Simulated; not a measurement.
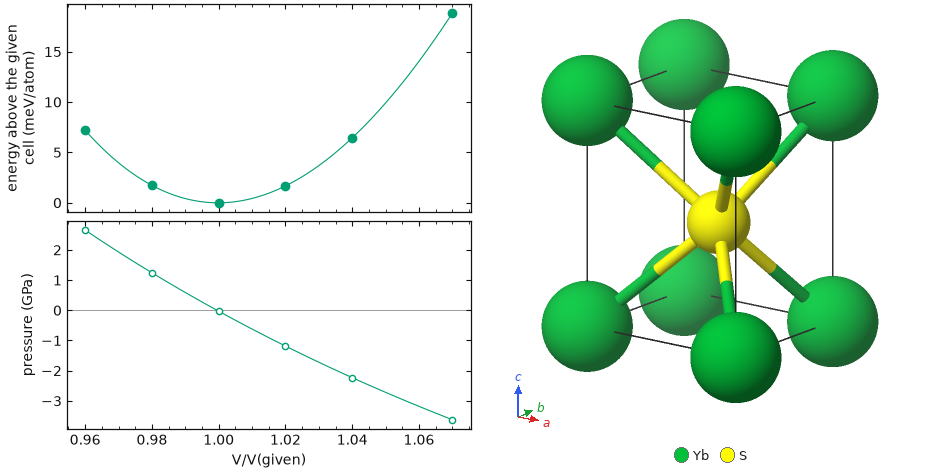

The plot gives the computed energy above the given cell and pressure against V/V(given) for YbS, space group P-6m2 (No. 187) (cell built by us, not taken from a database). The conventional cell is drawn beside the plot.

Cell as given: a = 3.830 Å, b = 3.830 Å, c = 3.542 Å, α = 90.00°, β = 90.00°, γ = 120.00°; 2 atoms.

Method: plane-wave density functional theory, PAW datasets, Gaussian smearing 0.05 eV: equation of state, the given cell scaled in volume with shape and atoms relaxed at each volume (as far as symmetry leaves them free); third-order Birch-Murnaghan fit. Level: r2SCAN, no spin polarisation.

PAW set soft_2; wave cutoff 500 eV; k mesh 10×10×10; symmetry use detected.

V(given) is 22.50 Å³/atom.

Give the values behind the plot as a table.

| V/V(given) | energy above the given cell (meV/atom) | pressure (GPa) |
| --- | --- | --- |
| 0.96 | 7.20 | 2.657 |
| 0.98 | 1.72 | 1.242 |
| 1.00 | 0.00 | −0.031 |
| 1.02 | 1.67 | −1.185 |
| 1.04 | 6.44 | −2.232 |
| 1.07 | 18.82 | −3.625 |

Wall time of the runs with 2 atoms in the input, where recorded: r2SCAN fixed-volume relaxation (5 runs), 38 to 49 s each; r2SCAN single point, 52 s. They ran on 2 threads of Arm Neoverse V1. The times give a sense of scale, and aren't a controlled comparison. The hosts were shared, so the times are rough. The program was a development build.
